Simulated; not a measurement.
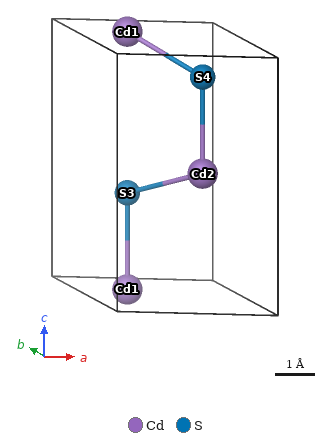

Fig. 1: The structure (ball-and-stick view of the cell of the calculation, seen slightly off an axis; atoms are numbered from 1 in the order of the input). Near neighbours in the crystal (not all of them lie inside the picture): Cd has 4 S at 2.55 to 2.56 Å; S has 4 Cd at 2.55 to 2.56 Å.

Band-structure calculation, with input and output: CdS

The run: band-structure calculation of CdS (4 atoms in the cell). Method and program: DFT, r2SCAN, plane waves, PAW, no spin polarisation.

The structure was built on a prototype by a generator. The geometry comes from this level: r2SCAN (a point of a series of strains). It belongs to a series of runs on one base structure; here: uniaxial_z strain +1.0%. Figures and captions count atoms from 1; the log counts them from 0 in places.

Log:
```
scf.n_extra_bands = 5 over 26 filled bands (N_el = 52.0): the run solves 31 bands
Engine: dft, x86_64-unknown-linux-gnu
Pseudopotentials: kind: paw
Pseudopotential: Cd, paw, valence charge 20, recommended cutoff 500 eV (meta_gga), Cd.paw
Pseudopotential: S, paw, valence charge 6, recommended cutoff 500 eV (meta_gga), S.paw
Functional definition: r2SCAN
  parameter k0 = 0.174
  parameter k1 = 0.065
  parameter a1 = 4.9479
  exchange = r2scan_x(k0 = k0, k1 = k1, a1 = a1)
  correlation = r2scan_c
Crystal: 4 atoms, lattice volume = 102.644 Å³
Basis set: ecut = 500 eV, 2599 PW (Γ), exchange–correlation on 128×128×200 points (64 copies of the dense FFT grid, shifted against one another)
Bands: 31, of which v1, the nominal top of the filled ones, is band 26 counted from 1 (25 counted from 0)
Symmetry: 12 space group operations
Space group: P63mc (ITA 186), of the structure as read, at distance tolerance 4.7e-5 Å
k-points: 57 of 576 (time reversal used)
Non-local potential: Cd, projectors of the file, l = 0: 3, l = 1: 2, l = 2: 2, l = 3: 1
Non-local potential: S, projectors of the file, l = 0: 2, l = 1: 2, l = 2: 2
PAW form: soft (Blöchl's): semilocal exchange-correlation on the pseudo side does not see the compensation charge
PAW frozen core: Cd, regenerated for the run's functional (the file was generated under x = pbe(κ = 0.804, μ = 0.2195149727645171), c = pbe(β = 0.06672455060314922))
PAW frozen core: S, regenerated for the run's functional (the file was generated under x = pbe(κ = 0.804, μ = 0.2195149727645171), c = pbe(β = 0.06672455060314922))
PAW one-centre angular grid: Cd, 590 points (default); XC on 160 Gauss nodes
PAW one-centre angular grid: S, 302 points (default); XC on 160 Gauss nodes
Initial density: superposition of atomic densities (neutral atoms: chi_scale 0, normalization atom), corrected by the library's trained network
Initial wavefunctions: pseudopotential atomic-orbital guess
Functional: x = r2scan, c = r2scan; τ floored in thin density (d = 2e-4 eV/Å³)
SCF iter   1: F=—  HF=-18351.206390 eV  |F-HF|=—  |Δ(HF+E_count)|=         —  Δρ=5.93e-3  dr2=1.90e-2  dr2_τ=3.16e-2  ethr=1.77e-3  ⟨swp⟩=5.0  Hψ=6069  notcnv=0  defer=166
preconditioner: auto → Resta (q_TF=auto, 2.436 Å⁻¹)  ε∞=4.4  [insulator: Δε(μ)=1.562 eV  Ē_g=11.869 eV  n_scr=22 (ndim 8)  ℏωp=22.0 eV  f_vac=0.138  ε∞_Penn≈4.4]
SCF iter   2: F=—  HF=-18351.226523 eV  |F-HF|=—  |Δ(HF+E_count)|=   2.01e-2  Δρ=3.37e-3  dr2=5.10e-3  dr2_τ=9.43e-4  ethr=3.66e-5  ⟨swp⟩=3.7  Hψ=3798  notcnv=0  defer=170
SCF iter   3: F=—  HF=-18351.228620 eV  |F-HF|=—  |Δ(HF+E_count)|=   2.10e-3  Δρ=6.92e-4  dr2=3.68e-4  dr2_τ=2.14e-5  ethr=9.80e-6  ⟨swp⟩=2.0  Hψ=1886  notcnv=0  defer=170
SCF iter   4: F=—  HF=-18351.228782 eV  |F-HF|=—  |Δ(HF+E_count)|=   1.61e-4  Δρ=1.43e-4  dr2=2.33e-5  dr2_τ=1.11e-6  ethr=7.07e-7  ⟨swp⟩=2.9  Hψ=3212  notcnv=0  defer=169
SCF iter   5: F=—  HF=-18351.228810 eV  |F-HF|=—  |Δ(HF+E_count)|=   2.82e-5  Δρ=4.89e-5  dr2=2.56e-6  dr2_τ=8.99e-8  ethr=4.48e-8  ⟨swp⟩=2.0  Hψ=2622  notcnv=0  defer=73
SCF iter   6: F=—  HF=-18351.228811 eV  |F-HF|=—  |Δ(HF+E_count)|=   1.47e-6  Δρ=9.06e-6  dr2=1.25e-7  dr2_τ=6.22e-9  ethr=4.93e-9  ⟨swp⟩=2.4  Hψ=2821  notcnv=0  defer=75
SCF iter   7: F=-18351.228811 eV  HF=-18351.228811 eV  |F-HF|=2.91e-9  |Δ(HF+E_count)|=   7.21e-8  Δρ=2.06e-6  dr2=4.46e-9  dr2_τ=7.02e-10  ethr=1.92e-10  ⟨swp⟩=13.2  Hψ=12915  notcnv=0
SCF 1 converged in 7 iterations: F = -18351.228811 eV  dr2 = 4.46e-9
  greatest PAW one-centre occupation: 1.002 electrons in one spin orbital (limit 2), on the Cd atom at site 1 (counted from 0), in its partial waves of l = 1
NSCF: frozen V_eff on 6 k-points
SCF converged after 7 iterations
Free energy (F): -18351.228811 eV
Harris-Foulkes:  -18351.228811 eV  (|F-HF|=2.91e-9)
Internal energy: -18351.228811 eV  (E = F + TS)
E sigma→0 (E₀):  -18351.228811 eV
Fermi energy:    6.181008 eV
--- Per-component energies (eV) ---
  E_band       = -1088.015452
  E_kinetic    = 1222.949339
  E_local      = -8138.647828  (includes V_loc(G=0)·N_el)
  E_nonlocal   = 126.369233
  E_hartree    = 3735.681284
  E_xc         = -519.500252
  E_vxc        = -679.826094  (∫ρ·V_xc dr)
  E_paw        = -9431.961894  (= ΣΔE_a)
  E_vpaw       = -1133.661073  (= ΣTr[D̂ρ^β])
  E_aug_tail   = 0.000013  (compensation charges beyond the density's cutoff)
  E_vtau       = 43.434843  (kinetic-family band-sum trace: ∫τ·v_τ [+ j·A + Jᵃ·Aᵃ] dr)
  E_ewald      = -5344.769631
  E_core_change = -1.349075  (= ΣΔE_core)
  E_smearing   = -0.000000  (= −TS)
  E_closure    = -0.000000  (closes the sum)
  Σ components = -18351.228811   (vs F -18351.228811, Δ=0.00e0)
--- Forces (eV/Å), atoms counted from 1 ---
  atom   1  Cd    -0.00000000     0.00000000    -0.00144692
  atom   2  Cd     0.00000000     0.00000000    -0.00144692
  atom   3  S     -0.00000000     0.00000000     0.00143377
  atom   4  S      0.00000000    -0.00000000     0.00143377
  max |Σ_I F_I| component: 2.63e-5 eV/Å
--- Stress (GPa, compression-positive) ---
       -0.452118       0.000000       0.000000
       -0.000000      -0.452118       0.000000
        0.000000       0.000000      -0.928953
  P = ⅓ Tr σ = -0.6111 GPa (-6.111 kbar)
--- Band table (eV; the first three rows and the last of 57) ---
  k-point 0: bands = ["-97.8444", "-97.8444", "-58.0079", "-58.0079", "-58.0078", "-58.0078", "-58.0075", "-58.0069", "-6.4865", "-6.0870", "-1.6938", "-1.6832", "-1.6832", "-1.6000", "-1.6000", "-1.2799", "-1.2799", "-1.1998", "-1.1998", "-0.8817", "1.9229", "5.4661", "5.4661", "6.1113", "6.1810", "6.1810", "7.7692", "9.4526", "13.2007", "13.2007", "13.3917"]
  k-point 1: bands = ["-97.8444", "-97.8444", "-58.0078", "-58.0078", "-58.0078", "-58.0078", "-58.0074", "-58.0070", "-6.4268", "-6.1436", "-1.6737", "-1.6737", "-1.6435", "-1.6150", "-1.6150", "-1.2660", "-1.2660", "-1.2092", "-1.2092", "-1.1192", "2.4995", "5.1787", "5.5654", "5.5654", "6.0704", "6.0704", "8.6063", "9.5137", "12.9132", "13.2640", "13.2640"]
  k-point 2: bands = ["-97.8444", "-97.8444", "-58.0078", "-58.0078", "-58.0078", "-58.0078", "-58.0072", "-58.0072", "-6.2837", "-6.2837", "-1.6470", "-1.6470", "-1.6470", "-1.6470", "-1.4588", "-1.4588", "-1.2353", "-1.2353", "-1.2353", "-1.2353", "3.7591", "3.7591", "5.8123", "5.8123", "5.8123", "5.8123", "9.4334", "9.4334", "12.7341", "12.7341", "13.5342"]
  k-point 56: bands = ["-97.8444", "-97.8444", "-58.0082", "-58.0082", "-58.0081", "-58.0081", "-58.0072", "-58.0072", "-5.9878", "-5.9878", "-1.5004", "-1.5004", "-1.4910", "-1.4910", "-1.2728", "-1.2728", "-1.2649", "-1.2649", "-0.7212", "-0.7212", "2.3026", "2.3026", "3.8285", "3.8285", "5.0672", "5.0672", "10.9583", "10.9583", "12.5416", "12.5416", "13.1393"]
```

File v_z.tsv:
```
# z_ang	v_es[eV]	v_tot[eV]
# format = dft-planar-average/11
# xc	r2scan
# density_cutoff_ev	2000
# datasets	Cd=:simpson_from_first_knot:soft:shift=0	S=:simpson_from_first_knot:soft:shift=0
# lattice	4.164601283	0.000000000	0.000000000
# lattice	-2.082300641	3.606650507	0.000000000
# lattice	0.000000000	0.000000000	6.833670595
# sites	4
# site	48	-0.000000000	2.404433672	0.001003467
# site	48	2.082300641	1.202216836	3.417838765
# site	16	-0.000000000	2.404433672	2.561623006
# site	16	2.082300641	1.202216836	5.978458303
0.000000	2.463866e0	-9.899192e0
0.136673	3.205955e0	-8.530003e0
0.273347	3.974440e0	-6.953717e0
0.410020	4.825798e0	-5.084412e0
0.546694	5.772122e0	-3.006600e0
0.683367	6.833954e0	-8.125715e-1
0.820040	7.974606e0	1.169148e0
0.956714	9.049292e0	2.709125e0
1.093387	9.850634e0	3.583280e0
1.230061	1.032189e1	4.153845e0
1.366734	1.053721e1	4.276932e0
1.503408	1.048894e1	3.829751e0
1.640081	1.011497e1	3.042256e0
1.776754	9.269330e0	1.539941e0
1.913428	7.915633e0	-4.636275e-1
2.050101	6.339544e0	-2.732340e0
2.186775	4.924561e0	-4.777706e0
2.323448	3.789391e0	-6.570356e0
2.460121	2.734054e0	-8.256644e0
2.596795	1.672937e0	-9.926661e0
2.733468	7.667770e-1	-1.133353e1
2.870142	2.253442e-1	-1.224454e1
3.006815	2.265424e-1	-1.253587e1
3.143488	7.799889e-1	-1.209700e1
3.280162	1.630343e0	-1.111051e1
3.416835	2.463866e0	-9.899192e0
3.553509	3.205955e0	-8.530003e0
3.690182	3.974440e0	-6.953717e0
3.826856	4.825798e0	-5.084412e0
3.963529	5.772122e0	-3.006600e0
4.100202	6.833954e0	-8.125715e-1
4.236876	7.974606e0	1.169148e0
4.373549	9.049292e0	2.709125e0
4.510223	9.850634e0	3.583280e0
4.646896	1.032189e1	4.153845e0
4.783569	1.053721e1	4.276932e0
4.920243	1.048894e1	3.829751e0
5.056916	1.011497e1	3.042256e0
5.193590	9.269330e0	1.539941e0
5.330263	7.915633e0	-4.636275e-1
5.466936	6.339544e0	-2.732340e0
5.603610	4.924561e0	-4.777706e0
5.740283	3.789391e0	-6.570356e0
5.876957	2.734054e0	-8.256644e0
6.013630	1.672937e0	-9.926661e0
6.150304	7.667770e-1	-1.133353e1
6.286977	2.253442e-1	-1.224454e1
6.423650	2.265424e-1	-1.253587e1
6.560324	7.799889e-1	-1.209700e1
6.696997	1.630343e0	-1.111051e1
```

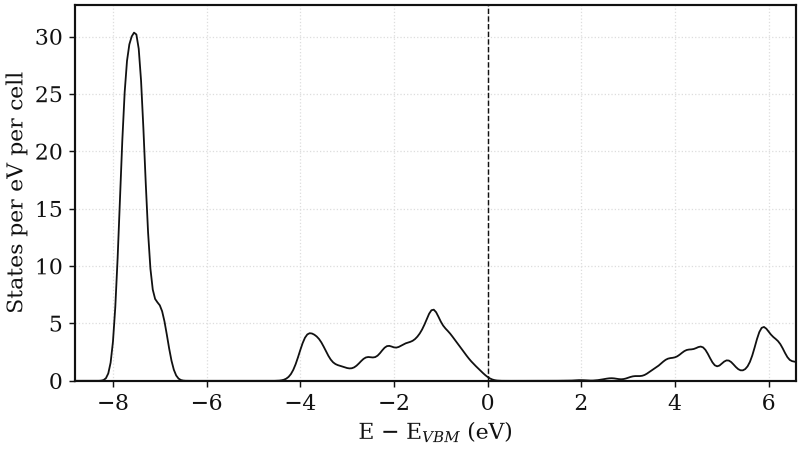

Fig. 2: Density of states (the curve is built from the levels of the k mesh with Gaussians 0.3 eV wide, which also blur the band edges), with energies from the valence-band top. There is a gap of 1.59 eV on the k-point mesh. Small ripples come from the finite k-point mesh.

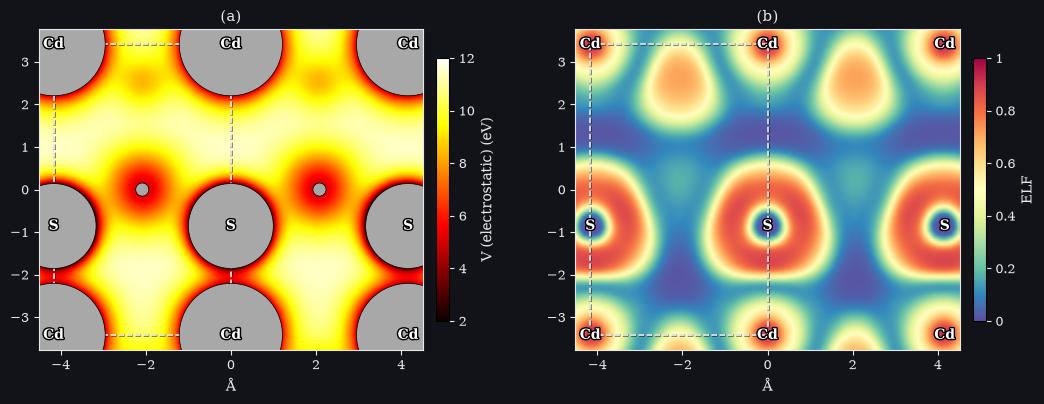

Fig. 3: (a) electrostatic potential energy of an electron; (b) ELF on the (100) plane of the conventional cell. Grey discs, where drawn, cover atomic cores. Cd–S (2.56 Å): the ELF is about 0.35 at the midpoint. The strong features right at Cd lie inside the PAW spheres (semicore, d or f shells) and say nothing about bonding. Outside the cores the potential energy rises away from the atoms and is highest about 1.8 Å from the nearest atoms; outside the discs it spans about 9 eV, and its zero is arbitrary. The plotted fields are those of the smooth pseudo-waves, so they aren't physical inside the PAW spheres.

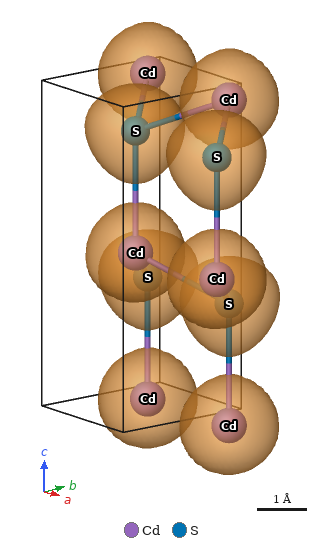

Fig. 4: Isosurface of the valence charge density (pseudo) at 0.5 e/Å³ (orange), seen slightly off an axis. Sticks mark near contacts. The outline is the cell set on symmetry axes. At this value the density breaks into separate islands; it holds about 80 % of the electrons treated as valence (semicore included). It is pinched off along the Cd–S (2.55 Å) contacts. On the grid the lowest density along these lines, outside the cores, is 0.39 e/Å³ (Cd–S, 2.55 Å).

This output came from the following input.

The input:
```yaml
crystal:
  lattice:
    - [4.1646012827, 0.0, 0.0]
    - [-2.0823006414, 3.6066505075, 0.0]
    - [0.0, 0.0, 6.8336705949]
  atoms:
    - { symbol: Cd, position: [0.3333333333, 0.6666666667, 0.0001468416] }
    - { symbol: Cd, position: [0.6666666667, 0.3333333333, 0.5001468416] }
    - { symbol: S, position: [0.3333333333, 0.6666666667, 0.3748531584] }
    - { symbol: S, position: [0.6666666667, 0.3333333333, 0.8748531584] }
kpoints:
  mp_grid: { grid: [12, 12, 4] }
  band_path:
    path:
      - [0.0, 0.0, 0.0]
      - [0.5, 0.0, 0.0]
      - [0.3333333333, 0.3333333333, 0.0]
      - [0.0, 0.0, 0.5]
      - [0.5, 0.0, 0.5]
      - [0.3333333333, 0.3333333333, 0.5]
    npoints: 1
hamiltonian:
  xc: r2scan
scf:
  occupations: { method: fixed }
  n_extra_bands: 5
output:
  forces: true
  stress: true
  eigenvalues: true
  write_density: true
  write_potential: true
  elf: true
  volumetric_format: npy
```

Run as:
```bash
dft run input.yaml --threads 2 --pin off --max-ram 29491MiB --backend cpu --events-out ev --progress --plain --runs-dir out
```

Summary:

| quantity | value |
| --- | --- |
| outcome | converged |
| space group (tolerance 0.01 Å) | P6₃mc (186) |
| electrons treated | 52 |
| free energy | −18351.2288 eV |
| Fermi energy | 6.181 eV |
| gap on the k-point mesh | 1.59 eV |
| pressure | −0.61 GPa |
| largest force (length of the vector) | 0.001 eV/Å |
| hardware | 2 threads of AMD EPYC (Zen 3), 1656 GiB of memory available, shared host |
| wall time | 15 s (CPU time 29 s) |
| peak memory | 0.62 GiB |
